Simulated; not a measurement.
Consider GeSe.

```
Ge Se
1.0
     4.75909    0.00000    0.00000
    -2.37954    4.12149    0.00000
     0.00000    0.00000    5.83068
Ge Se
2 2
Direct
  0.33333 0.66667 0.96820
  0.66667 0.33333 0.46820
  0.33333 0.66667 0.40680
  0.66667 0.33333 0.90680
```

Space group P6₃mc; started from the wurtzite prototype, which need not be the ambient phase; computed pressure about −2 GPa in this cell.

Theory: DFT, LDA, plane waves, PAW.

What can the converged valence pseudo-density and electron localisation function tell about the bonding?

Ge–Se (2.56 Å): the density is about 0.44 e/Å³ at the midpoint; the ELF is about 0.65 at the midpoint.
Ge–Se (2.77 Å): ρ at the midpoint is about 0.3 e/Å³; the ELF is about 0.50 at the midpoint.

Does the calculation make it a metal, or give it a gap?

It is gapped, with a Kohn–Sham gap of 0.77 eV at the computed k-points (the band edges may lie off the mesh, which would make the gap smaller).

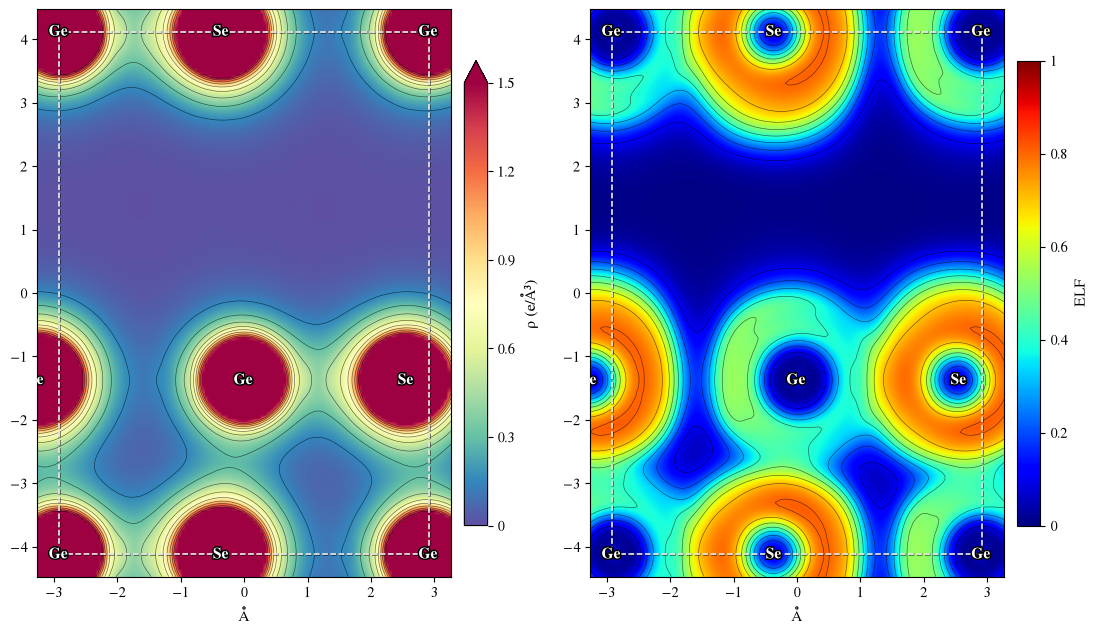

Computed valence pseudo-density and electron localisation function on the (110) plane of the conventional cell, in this order. 

In a PAW calculation such maps are meaningful between the atoms, not at the nuclei.

Cost: the LDA single point behind this (4 atoms in its input) needed 6.6 s on 2 threads of Arm Neoverse V1, with a peak memory of 0.32 GiB. Command: `dft run input.yaml --threads 2 --pin off --max-ram 2211MiB --backend cpu --events-out ev --progress --plain --runs-dir out`. The host was shared, so the time is rough. The program was a development build.
